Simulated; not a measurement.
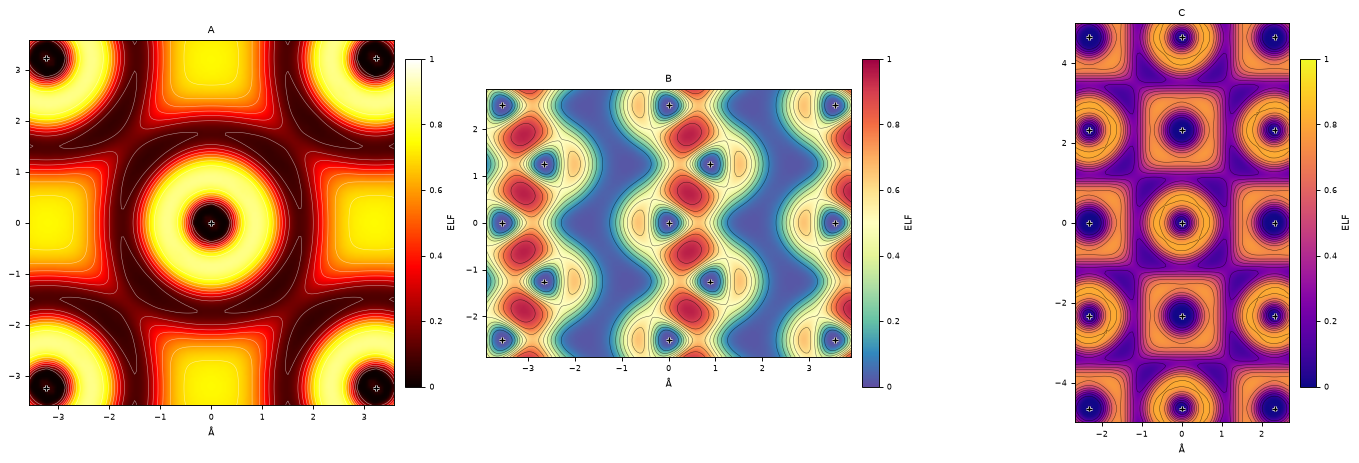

The ELF of 3 systems, each on a plane through atoms (crosses mark nuclei in the plane).

These are results of DFT r2SCAN, scalar-relativistic, plane waves, PAW, not measurements.

System 1: C, the (101) plane of the conventional cell. Space group Fd-3m; started from the diamond prototype, which need not be the ambient phase; computed pressure about 4 GPa in this cell.

System 2: Ba, the (100) plane of the conventional cell. Space group Fm-3m; started from the fcc prototype, which need not be the ambient phase.

System 3: ZrB, the (001) plane of the conventional cell. Space group Fm-3m; started from the rocksalt prototype; computed pressure about 37 GPa in this cell; computed without spin polarisation.

Question: Match each panel to its system.

Answer: Panel A is system 2, Ba: the plane holds Ba. Ba–Ba (4.57 Å): the ELF is about 0.15 at the midpoint (no localised pair shows between them). Panel B is system 1, C: the plane holds C. C–C (1.54 Å): the ELF peaks at about 0.95 between the atoms (a shared electron pair). Panel C is system 3, ZrB: the plane holds Zr and B. Zr–B (2.33 Å): the ELF peaks at about 0.70 in the valence shell of B, 0.8 Å from its nucleus, and drops to about 0.25 between the two atoms.

Cost: 3 timed runs behind this (r2SCAN single point) needed 1.6 to 13 s of wall time each, on 4 threads of various AMD EPYC and Arm Neoverse processors. Launch command: `dft run input.yaml --threads 4 --pin off --max-ram 9216MiB --backend cpu --events-out ev --progress --plain --runs-dir out`. The hosts were shared, and the program was a development build.
